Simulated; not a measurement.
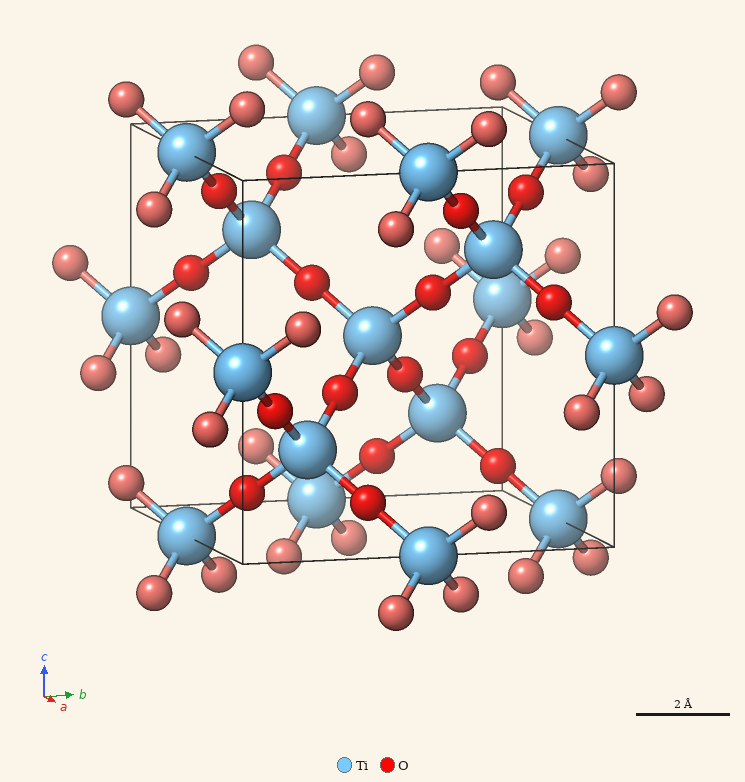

Fig. 1: The input geometry (ball-and-stick view of the cell 4 times as large as that of the calculation, set on its symmetry axes, seen slightly off an axis; neighbours outside the cell are drawn fainter). Near neighbours in the crystal (not all of them lie inside the picture): Ti has 4 O at 1.82 Å; O has 2 Ti at 1.82 Å.

**Run report: TiO2, geometry relaxation**

System: TiO2 (Fd-3m, 6 atoms in the cell).
Method: DFT PBE, scalar-relativistic, plane waves, PAW, no spin polarisation.

The structure was made by a generator, so it may or may not be a known phase.

What the program printed:
```
Engine: dft, aarch64-unknown-linux-gnu
Pseudopotentials: kind: paw
Pseudopotential: Ti, paw, valence charge 12, recommended cutoff 420 eV (normal), Ti.paw
Pseudopotential: O, paw, valence charge 6, recommended cutoff 420 eV (normal), O.paw
Functional definition: PBE
  parameter kappa = 0.804
  parameter beta = 0.06672455060314922
  exchange = pbe_x(kappa = kappa, mu = beta*pi^2/3)
  correlation = pbe_c(beta = beta)
Crystal: 6 atoms, lattice volume = 147.882 Å³
Basis set: ecut = 420 eV, 2891 PW (Γ), exchange–correlation on 80×80×80 points (8 copies of the dense FFT grid, shifted against one another)
Bands: 30, of which v1, the nominal top of the filled ones, is band 24 counted from 1 (23 counted from 0)
Symmetry: 48 space group operations
Space group: Fd-3m (ITA 227), of the structure as read, at distance tolerance 5.3e-5 Å
k-points: 16 of 216
Non-local potential: Ti, projectors of the file, l = 0: 3, l = 1: 2, l = 2: 3, l = 3: 1
Non-local potential: O, projectors of the file, l = 0: 2, l = 1: 2, l = 2: 1
PAW form: soft (Blöchl's): semilocal exchange-correlation on the pseudo side does not see the compensation charge
PAW one-centre angular grid: Ti, 590 points (default); XC on 64 Gauss nodes
PAW one-centre angular grid: O, 110 points (default); XC on 64 Gauss nodes
Initial density: superposition of atomic densities (neutral atoms: chi_scale 0, normalization atom), corrected by the library's trained network
Initial wavefunctions: pseudopotential atomic-orbital guess
Functional: x = pbe(κ = 0.804, μ = 0.2195149727645171), c = pbe(β = 0.06672455060314922)
SCF iter   1: F=—  HF=-7277.353606 eV  |F-HF|=—  |Δ(HF+E_count)|=         —  Δρ=2.56e-3  dr2=6.04e-3  ethr=1.77e-3  ⟨swp⟩=3.4  Hψ=1777  notcnv=0  defer=55
preconditioner: auto → Resta (q_TF=auto, 2.262 Å⁻¹)  ε∞=4.0  [insulator: Δε(μ)=3.249 eV  Ē_g=9.940 eV  n_scr=26 (ndim 8)  ℏωp=17.3 eV  f_vac=0.432  ε∞_Penn≈4.0  vacuum switching on, ρ_ref=7.2e-3 e/Å³]
SCF iter   2: F=—  HF=-7277.362183 eV  |F-HF|=—  |Δ(HF+E_count)|=   8.58e-3  Δρ=1.29e-3  dr2=1.21e-3  ethr=1.26e-5  ⟨swp⟩=2.2  Hψ=801  notcnv=0  defer=64
SCF iter   3: F=—  HF=-7277.366400 eV  |F-HF|=—  |Δ(HF+E_count)|=   4.22e-3  Δρ=2.86e-4  dr2=7.64e-5  ethr=2.52e-6  ⟨swp⟩=2.0  Hψ=663  notcnv=0  defer=64
SCF iter   4: F=—  HF=-7277.366679 eV  |F-HF|=—  |Δ(HF+E_count)|=   2.79e-4  Δρ=1.94e-4  dr2=5.59e-5  ethr=1.59e-7  ⟨swp⟩=2.4  Hψ=861  notcnv=0  defer=53
SCF iter   5: F=—  HF=-7277.366671 eV  |F-HF|=—  |Δ(HF+E_count)|=   8.23e-6  Δρ=4.53e-5  dr2=1.42e-6  ethr=1.16e-7  ⟨swp⟩=2.0  Hψ=608  notcnv=0  defer=40
SCF iter   6: F=—  HF=-7277.366670 eV  |F-HF|=—  |Δ(HF+E_count)|=   3.45e-7  Δρ=1.01e-5  dr2=1.06e-7  ethr=2.97e-9  ⟨swp⟩=2.0  Hψ=712  notcnv=0  defer=42
SCF iter   7: F=-7277.366670 eV  HF=-7277.366670 eV  |F-HF|=2.07e-9  |Δ(HF+E_count)|=   1.54e-9  Δρ=1.31e-6  dr2=2.82e-9  ethr=2.08e-10  ⟨swp⟩=13.3  Hψ=3142  notcnv=0
SCF 1 converged in 7 iterations: F = -7277.366670 eV  dr2 = 2.82e-9
  greatest PAW one-centre occupation: 0.999 electrons in one spin orbital (limit 2), on the Ti atom at site 1 (counted from 0), in its partial waves of l = 0
relax step   1: F+E_penalty+E_count = -7277.36667043 eV  Δ(F+E_penalty+E_count) = +0.000e0 eV  max|allowed force component| = 3.469e-18 eV/Å  Δτ_max = 0.0000 Å  P = -0.009 GPa  Ω = 147.882 Å³  (7 SCF iters, dr2 threshold 1.00e-7 eV, accepted)
Initial density: handed on by an earlier stage of this run
Initial wavefunctions: pseudopotential atomic-orbital guess (no wavefunctions were taken with the density)
iter 1 solved again at ethr=9.05e-9 eV; its pass at ethr=3.10e-3 eV (dr2=4.34e-6 eV) is discarded
SCF iter   1: F=—  HF=-7277.366379 eV  |F-HF|=—  |Δ(HF+E_count)|=         —  Δρ=5.54e-6  dr2=1.02e-8  ethr=9.05e-9  ⟨swp⟩=3.0  Hψ=3182  notcnv=0  defer=64
preconditioner: auto → Resta (q_TF=auto, 2.262 Å⁻¹)  ε∞=4.0  [insulator: Δε(μ)=3.271 eV  Ē_g=9.954 eV  n_scr=26 (ndim 8)  ℏωp=17.3 eV  f_vac=0.443  ε∞_Penn≈4.0]
SCF iter   2: F=—  HF=-7277.366670 eV  |F-HF|=—  |Δ(HF+E_count)|=   2.92e-4  Δρ=2.51e-6  dr2=2.87e-9  ethr=2.13e-11  ⟨swp⟩=3.9  Hψ=1327  notcnv=0  defer=64
SCF iter   3: F=—  HF=-7277.366670 eV  |F-HF|=—  |Δ(HF+E_count)|=  3.50e-10  Δρ=1.62e-6  dr2=1.42e-9  ethr=5.98e-12  ⟨swp⟩=2.1  Hψ=650  notcnv=0  defer=64
SCF iter   4: F=—  HF=-7277.366670 eV  |F-HF|=—  |Δ(HF+E_count)|=  4.78e-10  Δρ=1.14e-6  dr2=1.45e-9  ethr=2.96e-12  ⟨swp⟩=2.0  Hψ=593  notcnv=0  defer=64
SCF iter   5: F=—  HF=-7277.366670 eV  |F-HF|=—  |Δ(HF+E_count)|=  1.66e-10  Δρ=5.29e-7  dr2=8.22e-11  ethr=2.96e-12  ⟨swp⟩=2.0  Hψ=648  notcnv=0  defer=64
SCF iter   6: F=—  HF=-7277.366670 eV  |F-HF|=—  |Δ(HF+E_count)|=  3.27e-11  Δρ=2.55e-7  dr2=1.98e-11  ethr=1.00e-12  ⟨swp⟩=1.0  Hψ=456  notcnv=0  defer=64
SCF iter   7: F=-7277.366670 eV  HF=-7277.366670 eV  |F-HF|=1.82e-12  |Δ(HF+E_count)|=  1.36e-11  Δρ=6.11e-8  dr2=1.10e-12  ethr=1.00e-12  ⟨swp⟩=9.9  Hψ=2496  notcnv=0
SCF 2 converged in 7 iterations: F = -7277.366670 eV  dr2 = 1.10e-12
relax step   2: F+E_penalty+E_count = -7277.36667043 eV  Δ(F+E_penalty+E_count) = -6.094e-10 eV  max|allowed force component| = 3.084e-18 eV/Å  Δτ_max = 0.0000 Å  P = -0.009 GPa  Ω = 147.882 Å³  stress off target by 9.16e-3 GPa  SCF on the basis re-selected at this cell (its energy is not comparable with the rows above)  (7 SCF iters)
```

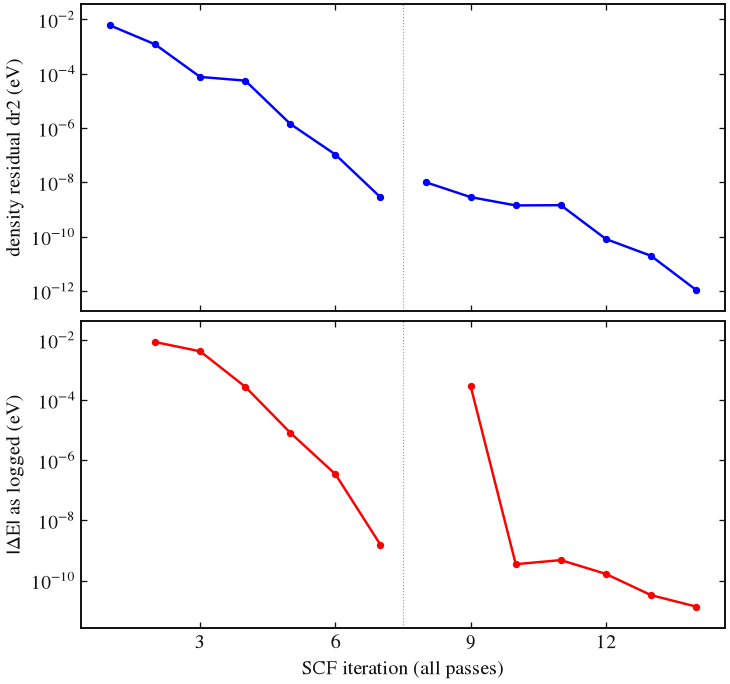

Fig. 2: Convergence of the self-consistent field: density residual dr2 and size of the energy change against the SCF iteration. The dotted lines part the SCF passes of the relaxation: geometry steps, rejected trials and re-solves on a re-selected basis. The passes take 7 and 7 iterations.

```
basis re-selected at this cell: Δ(F+E_penalty+E_count) = -6.094e-10 eV, ΔP = +0.000 GPa vs the last step (what re-selecting the basis moved, of the pressure what is left beyond the Pulay correction that the steps carried, after the strain that the cell walked since its last selection, with what the two solves' SCF thresholds leave and, on support functions, any second-order correction that the steps lacked; it is no measure of the basis error at this ecutwfc). This SCF's stress stands 9.16e-3 GPa from its target on what of the cell is left free (relax.cell.stress_tol is 1.00e-2 GPa) and its largest allowed force component is 3.08e-18 eV/Å (relax.f_tol is 1.00e-3 eV/Å): within both
WARN: The input density's exchange-correlation potential varies sharply where the density is thin. Do not read a vacuum level from v_tot or v_xc, or from such a field of the output density. On a cell that repeats whose density bears no net charge and no dipole along the vacuum's axis use v_es (v_loc + v_h of the components); under efield.dipole_correction with no amplitude use v_es + v_field, which holds any external_charges[].barrier, or the levels of the report's work_function block, which leave it out; under a non-zero efield.amplitude the vacuum is tilted and has no level; on a cell that repeats and bears such a dipole with no correction it is tilted too, and efield.dipole_correction with no amplitude gives each side of its ramp a level where efield: is served; in a cell that repeats whose density bears a net charge (total_charge, or a fill off its count) it is curved and has none; of a slab under crystal.periodic whose density bears no net charge use v_es, which has a level on each side, short of where the two are joined; of another it falls or rises all the way out and has none; of a slab beside external_charges read slab_vacuum_level instead, which it has where they leave it neutral. The grid or the basis barely resolves most such structure, and the values can differ between equally converged runs; as a rule a tighter scf.convergence.dr2_threshold does not remove it. Where the density itself ripples (under the LDA too) a higher basis.ecutwfc lessens it. The files hold the spikes' plane waves up to the density's cutoff. Files: v_tot and the like, and their columns of v_z.tsv (output.write_potential); v_xc and the like, and their columns of v_comp_z.tsv (output.write_potential_components); where files of the output density stand in their place, no point of their own thin density is over the threshold below, and this is of outcome.potential() and, of a run that writes arrays (npy), the arrays of these names. Measured: with its Gaussian average of σ = 0.25 Å subtracted twice, the exchange-correlation potential is over 0.1 eV at 1542 of the grid points where the equally averaged density (valence and model cores) is under 1e-3 e/Å³, and 3.27 eV at the most among them, at an averaged density of 3.3e-4 e/Å³. See output.write_potential in the manual, Limitations
SCF converged after 7 iterations
Free energy (F): -7277.366670 eV
Harris-Foulkes:  -7277.366670 eV  (|F-HF|=1.82e-12)
Internal energy: -7277.366670 eV  (E = F + TS)
E sigma→0 (E₀):  -7277.366670 eV
Fermi energy:    -0.691560 eV
--- Per-component energies (eV) ---
  E_band       = -803.908687
  E_kinetic    = 1243.270745
  E_local      = -6494.347977  (includes V_loc(G=0)·N_el)
  E_nonlocal   = 198.807224
  E_hartree    = 2673.210762
  E_xc         = -489.513477
  E_vxc        = -619.246169  (∫ρ·V_xc dr)
  E_paw        = -2723.821912  (= ΣΔE_a)
  E_vpaw       = -478.823883  (= ΣTr[D̂ρ^β])
  E_aug_tail   = 0.009857  (compensation charges beyond the density's cutoff)
  E_ewald      = -1684.981892
  E_smearing   = -0.000000  (= −TS)
  E_closure    = 0.000000  (closes the sum)
  Σ components = -7277.366670   (vs F -7277.366670, Δ=0.00e0)
--- Forces (eV/Å), atoms counted from 1 ---
  atom   1  Ti     0.00000000    -0.00000000    -0.00000000
  atom   2  Ti    -0.00000000     0.00000000    -0.00000000
  atom   3  O      0.00000000     0.00000000    -0.00000000
  atom   4  O      0.00000000    -0.00000000    -0.00000000
  atom   5  O      0.00000000    -0.00000000     0.00000000
  atom   6  O      0.00000000    -0.00000000    -0.00000000
  max |Σ_I F_I| component: 5.78e-18 eV/Å
--- Stress (GPa, compression-positive) ---
       -0.009159       0.000000      -0.000000
       -0.000000      -0.009159      -0.000000
       -0.000000      -0.000000      -0.009159
  P = ⅓ Tr σ = -0.0092 GPa (-0.092 kbar)
--- Band table (eV; the first three rows and the last of 16) ---
  k-point 0: bands = ["-56.0880", "-56.0810", "-32.5042", "-32.5042", "-32.5042", "-32.4045", "-32.4045", "-32.4045", "-16.7467", "-16.1283", "-16.1283", "-16.1283", "-3.7121", "-3.7121", "-3.7121", "-3.4650", "-3.1059", "-3.1059", "-1.9525", "-1.9525", "-1.9525", "-0.6942", "-0.6942", "-0.6942", "2.5799", "2.5799", "3.5199", "3.5199", "3.5199", "4.6355"]
  k-point 1: bands = ["-56.0876", "-56.0814", "-32.5050", "-32.5050", "-32.5004", "-32.4084", "-32.4036", "-32.4036", "-16.7167", "-16.1596", "-16.1284", "-16.1284", "-3.6949", "-3.6949", "-3.6880", "-3.4704", "-3.0522", "-3.0522", "-2.0414", "-1.9696", "-1.9696", "-0.8730", "-0.8730", "-0.6936", "2.7333", "2.7333", "3.6306", "3.6306", "3.7453", "4.8818"]
  k-point 2: bands = ["-56.0868", "-56.0822", "-32.5067", "-32.5067", "-32.4917", "-32.4174", "-32.4019", "-32.4019", "-16.6436", "-16.2354", "-16.1285", "-16.1285", "-3.6667", "-3.6667", "-3.6275", "-3.4873", "-2.8981", "-2.8981", "-2.2191", "-2.0413", "-2.0413", "-1.1991", "-1.1991", "-0.6922", "2.9409", "2.9409", "4.0253", "4.0253", "4.3353", "5.0909"]
  k-point 15: bands = ["-56.0845", "-56.0845", "-32.5110", "-32.5110", "-32.4548", "-32.4548", "-32.3976", "-32.3976", "-16.4407", "-16.4407", "-16.1290", "-16.1290", "-3.5898", "-3.5898", "-3.5507", "-3.5507", "-2.7148", "-2.7148", "-2.3413", "-2.3413", "-1.7664", "-1.7664", "-1.1807", "-1.1807", "3.5674", "3.5674", "4.1112", "4.1112", "4.8753", "4.8753"]
--- Relaxed structure (1 steps of the walk, 1 accepted, 1 SCFs on fresh bases) ---
  F+E_penalty+E_count = -7277.36667043 eV   max|allowed force component| = 3.084e-18 eV/Å   (the final SCF, on the basis selected at the relaxed cell)
  cell:  # Å, volume = 147.8822 Å³
    - [0.0, 4.1972219452, 4.1972219452]
    - [4.1972219452, 0.0, 4.1972219452]
    - [4.1972219452, 4.1972219452, 0.0]
  atoms:
    - { symbol: Ti, position: [0.7500000000000001, 0.7500000000000001, 0.7500000000000001] }
    - { symbol: Ti, position: [0.5000000000000001, 0.5000000000000001, 0.5000000000000001] }
    - { symbol: O, position: [0.625, 0.625, 0.625] }
    - { symbol: O, position: [0.625, 0.625, 0.125] }
    - { symbol: O, position: [0.625, 0.125, 0.625] }
    - { symbol: O, position: [0.125, 0.625, 0.625] }
```

Trajectory as extended XYZ (Å, eV, eV/Å), 2 frames, from step=1 to step=2:
```
6
Lattice="0.0000 4.1972 4.1972 4.1972 0.0000 4.1972 4.1972 4.1972 0.0000" Properties=species:S:1:pos:R:3:forces:R:3 step=1 energy=-7277.36667 pressure_GPa=-0.01
Ti    6.2958    6.2958    6.2958    0.0000   0.0000   0.0000
Ti    4.1972    4.1972    4.1972    0.0000   0.0000   0.0000
O     5.2465    5.2465    5.2465    0.0000   0.0000   0.0000
O     3.1479    3.1479    5.2465    0.0000   0.0000   0.0000
O     3.1479    5.2465    3.1479    0.0000   0.0000   0.0000
O     5.2465    3.1479    3.1479    0.0000   0.0000   0.0000
6
Lattice="0.0000 4.1972 4.1972 4.1972 0.0000 4.1972 4.1972 4.1972 0.0000" Properties=species:S:1:pos:R:3:forces:R:3 step=2 energy=-7277.36667 pressure_GPa=-0.01
Ti    6.2958    6.2958    6.2958    0.0000   0.0000   0.0000
Ti    4.1972    4.1972    4.1972    0.0000   0.0000   0.0000
O     5.2465    5.2465    5.2465    0.0000   0.0000   0.0000
O     3.1479    3.1479    5.2465    0.0000   0.0000   0.0000
O     3.1479    5.2465    3.1479    0.0000   0.0000   0.0000
O     5.2465    3.1479    3.1479    0.0000   0.0000   0.0000
```

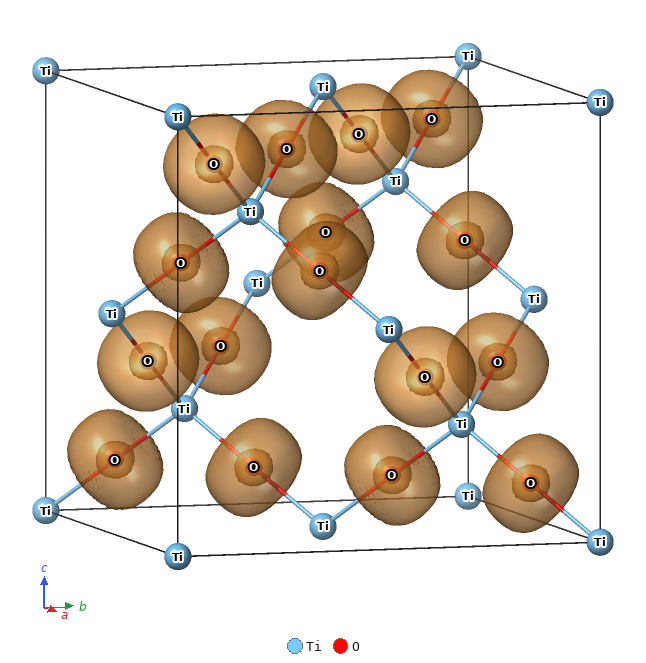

Fig. 3: Isosurface of the ELF at 0.7 (orange), seen slightly off an axis. Only the valence region is drawn (cores and ρ < 0.01 e/Å³ removed). Sticks mark near contacts. The outline is the cell set on symmetry axes. Profiles from the grid: Ti–O (1.82 Å): the ELF is about 0.25 at the midpoint. The plotted fields are those of the smooth pseudo-waves, so they aren't physical inside the PAW spheres.

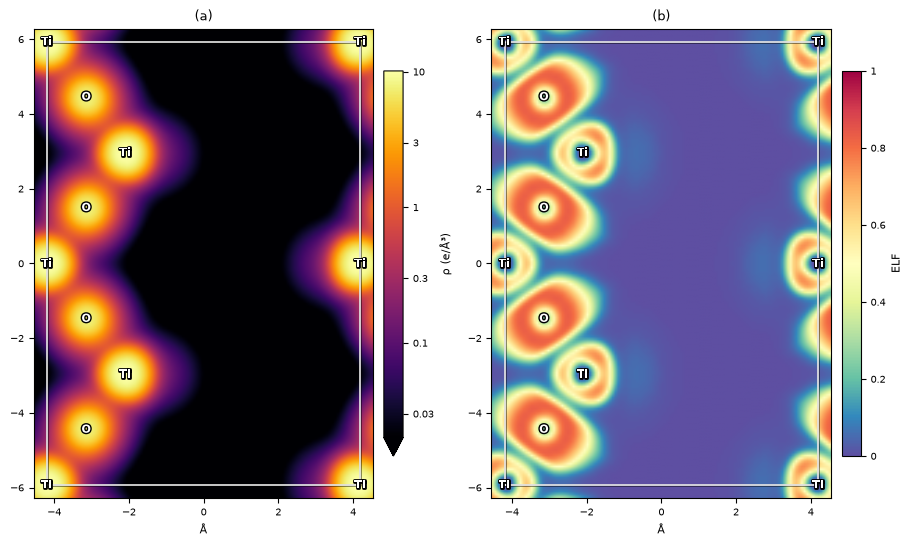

Fig. 4: (a) valence charge density (pseudo); (b) ELF on the (011) plane of the conventional cell. The plane passes through Ti and O nuclei. Ti–O (1.82 Å): ρ at the midpoint is about 0.99 e/Å³; the ELF is about 0.25 at the midpoint. The density dies away to nearly zero in the voids. The strong features right at Ti lie inside the PAW spheres (semicore, d or f shells) and say nothing about bonding.

The run was set up as follows.

Input:
```yaml
crystal:
  lattice:
    - [0.0, 4.1972219452, 4.1972219452]
    - [4.1972219452, 0.0, 4.1972219452]
    - [4.1972219452, 4.1972219452, 0.0]
  atoms:
    - { symbol: Ti, position: [0.75, 0.75, 0.75] }
    - { symbol: Ti, position: [0.5, 0.5, 0.5] }
    - { symbol: O, position: [0.625, 0.625, 0.625] }
    - { symbol: O, position: [0.625, 0.625, 0.125] }
    - { symbol: O, position: [0.625, 0.125, 0.625] }
    - { symbol: O, position: [0.125, 0.625, 0.625] }
basis:
  ecutwfc: 420
kpoints:
  mp_grid: { grid: [6, 6, 6] }
hamiltonian:
  xc: pbe
scf:
  occupations: { method: fixed }
output:
  forces: true
  stress: true
  eigenvalues: true
  write_density: true
  write_potential: true
  elf: true
  volumetric_format: npy
relax:
  adjacent_minimum: "off"
  f_tol: 0.001
  max_steps: 60
  cell: { stress_tol: 0.01 }
```

Run as:
```bash
dft run input.yaml --threads 1 --pin off --max-ram 2560MiB --backend cpu --events-out ev --progress --plain --runs-dir out
```

Key numbers:

| quantity | value |
| --- | --- |
| outcome | converged |
| space group (tolerance 0.01 Å) | Fd-3m (227) |
| electrons treated | 48 |
| free energy | −7277.3667 eV |
| Fermi energy | −0.692 eV |
| gap on the k-point mesh | 3.27 eV |
| pressure | −0.01 GPa |
| final volume | 147.88 Å³ |
| largest force (length of the vector) at the end | under 0.001 eV/Å |
| final cell | a = 5.936 Å, b = 5.936 Å, c = 5.936 Å, α = 60.00°, β = 60.00°, γ = 60.00° |
| hardware | 1 thread of Arm Neoverse V2, 24 GiB of memory available, shared host |
| wall time | 8.9 s |
| peak memory | 0.4 GiB |

Remarks:

Warnings of the run: the exchange-correlation potential is rough where the density is thin.
